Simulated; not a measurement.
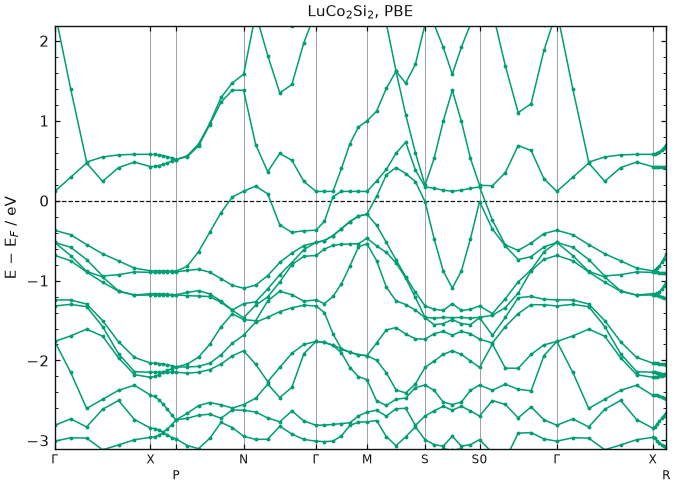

Band structure. Energies are counted from the Fermi level. The path runs straight from each named point to the next. The path has few k points, so lines between them are rough.

System: LuCo2Si2, space group I4/mmm, 5 atoms in the cell, a structure borrowed from another compound.

Computed with an electronic-structure code: DFT with PBE, PAW plane waves, no spin polarisation, 10×10×10 k mesh, Fermi-Dirac smearing of 0.1 eV.

> Metal, semiconductor or insulator?

A metal: bands cross the Fermi level along this path.

> Which levels at Γ lie nearest to the Fermi level?

At Γ the nearest levels lie 0.37 eV below and 0.12 eV above the Fermi level.

The run has no spin polarisation, so a magnetic state may lie lower. The structure was built from a prototype or by substitution, so it need not be a known phase. Spin-orbit coupling is left out, which matters for Lu.

Run time: the run behind this (5 atoms in its input) took 47 s on one thread (processor not recorded). The program was a development build.
